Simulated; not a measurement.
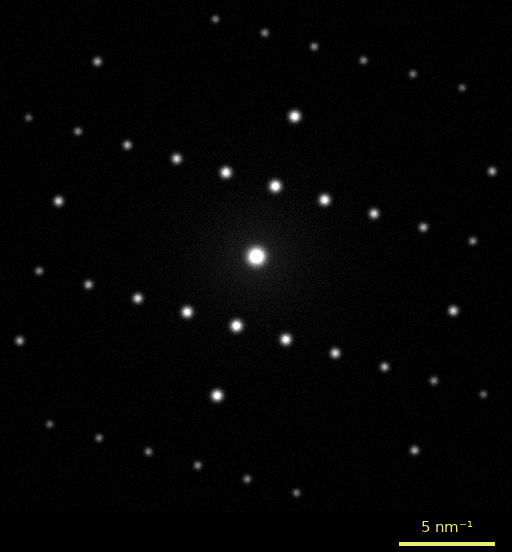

Kinematic zone-axis pattern, calculated for 300 keV electrons with B = 0.5 Å².

Phase: Ti, space group Pm-3n (No. 223), a = 5.24 Å. Structure: the geometry relaxed with DFT, revPBE, plane waves (420 eV) with PAW, scalar-relativistic; the starting structure was generated, so it need not be a known form of this composition.

Question: Which low-index zone axis gives this pattern?

Answer: The spots form a rectangular net whose two shortest vectors correspond to d = 3.70 Å and 2.62 Å, 90.0° apart. They index as 1 -1 0 (itself too weak to see) and 0 0 2, so the zone axis is ±[110] (or an equivalent direction of <110>).

Question: Which reflections of this zone are missing, and why?

Answer: A glide plane extinguishes reflections such as 1 -1 -1, 1 -1 1, 2 -2 -1; a screw axis and a glide plane both extinguish reflections such as 0 0 1, 0 0 3, 0 0 5; reflections such as 1 -1 0, 2 -2 0, 1 -1 -4 are allowed by the space group alone, but for these atoms absent or too weak to see.

Question: List the strongest reflections.

Answer: Strongest reflections with d > 0.80 Å, one of each family (|F|² from tabulated Gaussian fits of the electron scattering factors, times a small damping for the curvature of the Ewald sphere):

| hkl | d (Å) | I (strongest = 100) |
| --- | --- | --- |
| 0 0 2 | 2.618 | 100 |
| 0 0 4 | 1.309 | 81 |
| 1 -1 2 | 2.137 | 65 |
| 2 -2 2 | 1.511 | 29 |
| 4 -4 0 | 0.926 | 26 |
| 3 -3 2 | 1.116 | 13 |

Run time: the revPBE relaxation behind this (8 atoms in its input) took 6.2 s on 4 threads of Arm Neoverse V2, with a peak memory of 0.54 GiB. The command was `dft run input.yaml --threads 4 --pin off --max-ram 8192MiB --backend cpu --events-out ev --progress --plain --runs-dir out`. The host was shared, and the program was a development build.
